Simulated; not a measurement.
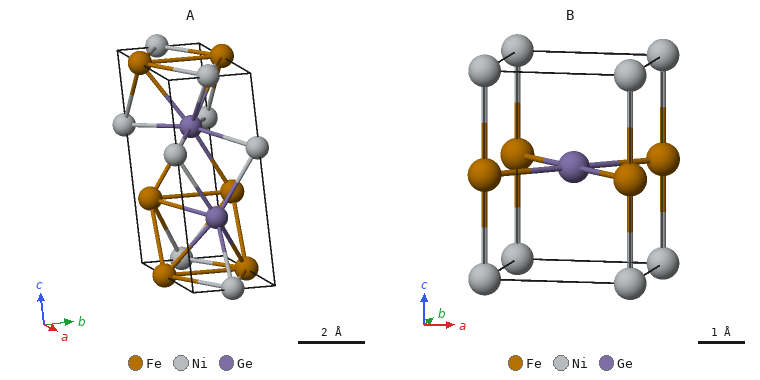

Two structures of FeNiGe, each relaxed to rest (conventional cells in solid outline, small ones repeated, not to one scale). Method: DFT PBE, scalar-relativistic, plane waves, PAW, with collinear spins.

What are the two structures?

A: 6 atoms a cell on a primitive monoclinic lattice, Pm. B: 3 atoms a cell on a primitive tetragonal lattice, P4/mmm.

What is the energy order of the two?

A is lower, by 783 meV/atom at this level of theory (energies at zero smearing). Volumes: A 12.3, B 16.5 Å³/atom.

One or both may be structure types tried for this composition rather than known phases.

Cost: of two timed runs behind this (PBE cell relaxation), the shorter needed 45 s of wall time and the longer 5.9 min, on 4 threads of Arm Neoverse V2. Shared hosts; development build.
